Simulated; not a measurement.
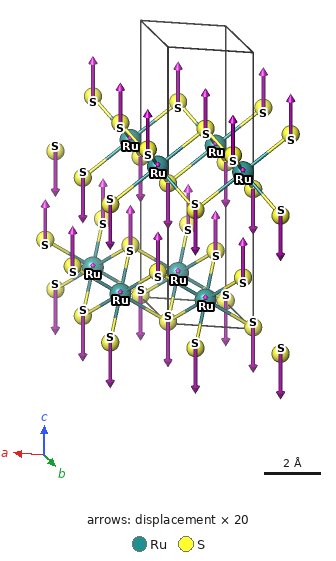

This is a relaxation of a crystal of RuS2 (built on the SnS2-186 type type). The starting structure is drawn; purple arrows show the displacements (the part carried along by the change of the cell is left out), magnified 20 times.

The picture is a ball-and-stick view of the cell of the calculation, repeated 2 × 2 × 1 with one cell outlined, seen from a free direction.

Theory: DFT, PBEsol, plane waves, PAW. Settings: plane-wave cutoff 420 eV; k-point mesh 9 × 9 × 2; occupations fermi dirac; smearing width 0.03 eV; no spin polarisation; cell and atoms relaxed; force threshold 0.01 eV/Å; at most 120 steps.

What happened in the run?

Answer. The largest moves relative to the cell, 0.087 Å, are those of S atoms. Largest moves by element: S 0.087 Å, Ru 0.010 Å. The drawn cell changes as follows: a = b 3.131 → 3.396 Å (+8.4 %), c 10.511 → 10.205 Å (−2.9 %); the volume changes by +14.2 %. Near-neighbour distances that change, for instance: Ru–S 2.195 → 2.356 Å. Among the angles between lasting bonds that change: S–Ru–S 91.0° → 93.1°, Ru–S–Ru 91.0° → 93.1°. The space group stays P6_3mc (No. 186). The energy falls by 398 meV per atom in 8 accepted moves (10 points after the start). The largest force component goes from 4.2 to 0.00069 eV/Å. Pressure: 43.74 GPa at the start and 0.01 GPa at the end. The SCF was repeated twice at an unchanged geometry on a basis and grid sized afresh for the cell, which shifted the energy by 1.2 meV per atom at most.

Limits of the set-up: without a dispersion correction the spacing of layers or molecules that only dispersion holds together is unreliable.

Run time: the PBEsol relaxation behind this (6 atoms in its input) took 27 s (wall time) on 2 threads of Intel Xeon Platinum 8488C (Sapphire Rapids), with a peak memory of 0.46 GiB. Launch command: `dft run input.yaml --threads 2 --pin off --max-ram 2211MiB --backend cpu --events-out ev --progress --plain --runs-dir out`. The host was shared with other jobs. The program was a development build.
